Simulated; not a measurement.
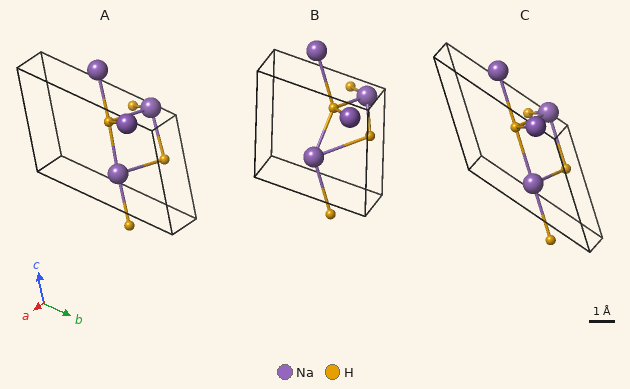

3 geometries from one relaxation of crystalline NaH (built on the random type) (coarse preliminary run), in shuffled order. Style: ball-and-stick. Shown: the cell of the calculation, slightly off an axis.

Case: random cell without symmetry.

Computed with an electronic-structure code, DFT PBE, scalar-relativistic, plane waves, PAW. Settings: plane-wave cutoff 420 eV; k-point mesh 6 × 4 × 4; occupations gaussian; smearing width 0.1 eV; no spin polarisation; cell and atoms relaxed; force threshold 0.04 eV/Å; at most 70 steps.

Order the frames from highest to lowest energy.

Answer. B, A, C. They are steps 0, 8, 23, at +2.407 eV per cell of the calculation, +0.403 eV per cell of the calculation relative to the last. Over 19 accepted moves (23 points after the start) the energy falls by 2.407 eV per cell of the calculation. Largest force component: 1.4 eV/Å at the start, 0.0006 eV/Å at the end. Pressure: 2.51 GPa at the start and 0.01 GPa at the end. The line search rejected the trial steps at points 12, 17 of the run, counted from 0. At 2 points the geometry stayed and the basis and grid were re-selected for the new cell (energy shift of 70.6 meV per cell of the calculation at most each time). An H atom moves most relative to the cell: 1.01 Å roughly along [−3 −1 −1]. By element the largest moves are H 1.01 Å, Na 0.74 Å. The volume changes by −4.9 %, with a 3.838 → 3.989 Å (+3.9 %), b 5.017 → 6.253 Å (+24.6 %), c 4.350 → 4.846 Å (+11.4 %), α 108.4° → 140.6°, β 99.1° → 90.1°, γ 111.9° → 108.3°. Among the contacts that change: H–Na 3.974 → 2.300 Å, H–Na 3.601 → 2.300 Å, Na–Na 2.490 → 3.336 Å, H–Na 3.079 → 2.299 Å. New near contacts form: H–Na (3.08 → 2.30 Å), H–Na (3.60 → 2.30 Å), H–Na (3.97 → 2.30 Å). Bond angles that change, for instance: Na–H–Na 124.5° → 90.1°, H–Na–H 60.6° → 89.9°. The space group (tolerance 0.01 Å) goes from P1 (No. 1) to C2/c (No. 15). Cost: 3.1 min on 1 thread of Arm Neoverse N1 (shared host), peak memory 0.36 GiB.
